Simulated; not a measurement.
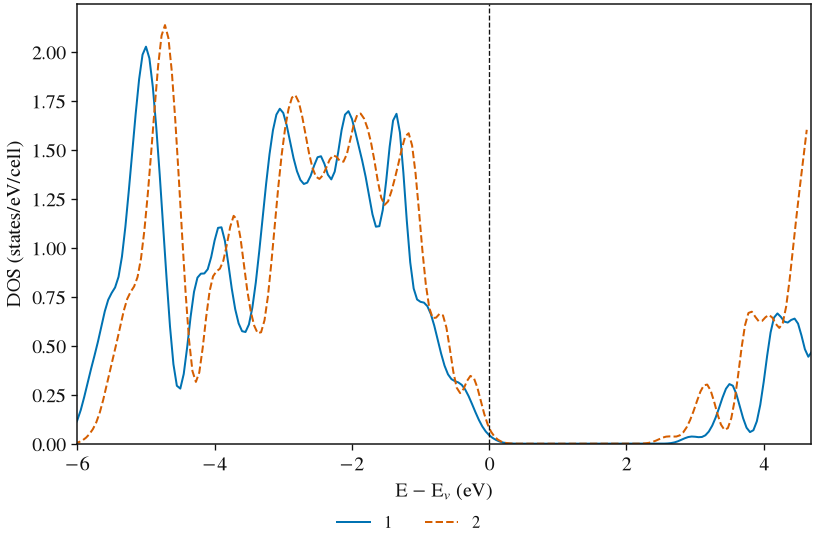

Total densities of states of BeSe, space group I-4m2 (No. 119), 2 atoms in the cell, zincblende type, uniaxial (z) strain −1.0%, by two methods on the same cell. The curves are built from the levels of the k mesh with Gaussians 0.3 eV wide, which also blur the band edges. Each is counted from its own valence-band top.

Question: Which curve is which? The methods: r2SCAN+SOC, PBE.

Answer: 1 is r2SCAN+SOC; 2 is PBE. r2SCAN+SOC gives a gap of 2.89 eV and PBE gives a gap of 2.55 eV.

Settings. r2SCAN+SOC: DFT, r2SCAN with spin-orbit coupling, plane waves, PAW, 8×8×8 k mesh, 500 eV cutoff. PBE: DFT, PBE, plane waves, PAW, no spin polarisation, 8×8×8 k mesh, 420 eV cutoff, Fermi-Dirac smearing of 0.02 eV.

Of two timed runs behind this (inputs of 2 atoms), the shorter needed 1.3 s of wall time and the longer 4.2 s, on 2 threads of AMD EPYC 7R13 (Zen 3), plus one NVIDIA H100 GPU for one of the runs. The hosts were shared with other jobs. The program was a development build.
